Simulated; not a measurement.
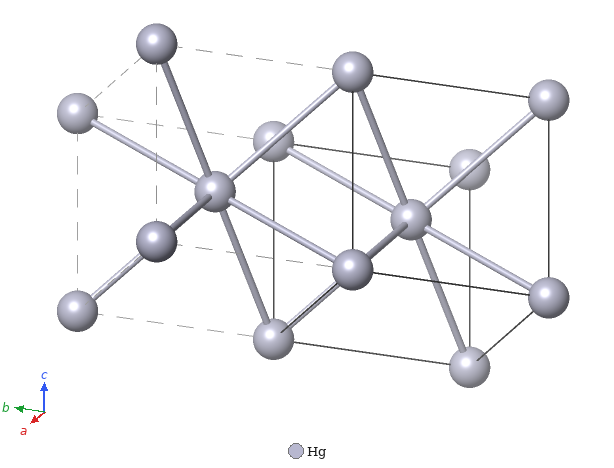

The crystal in a ball-and-stick representation, seen from a general direction. Shown are 1×2×1 repeats of the conventional unit cell, one of them outlined in solid lines.

Hg, space group Im-3m (No. 229), a = 3.79 Å, b = 3.79 Å, c = 3.79 Å, α = 90.00°, β = 90.00°, γ = 90.00°.

Results below were computed with an electronic-structure code, DFT PBE, spin-orbit coupling, plane waves, PAW; the settings were plane waves up to 600 eV, k-points about 0.15 Å⁻¹ apart, Gaussian smearing of 0.05 eV, no moments seeded, so the run stays non-magnetic, spinor wavefunctions.

Question: Metal or not?

Answer: No gap: in this calculation bands cross the Fermi level.

Question: State the hydrostatic pressure.

Answer: The computed pressure is 0.0 GPa, close to zero.

The structure was taken from a structure type filled with this element by a generator (whether the element takes this form wasn't checked). Earlier steps of the study may have refined or changed the cell and positions. An electronic-structure calculation with the program was run on it.

Cost: the PBE single point with spin-orbit coupling behind this took 69 s of wall time on 4 threads (processor not recorded). The program was a development build.
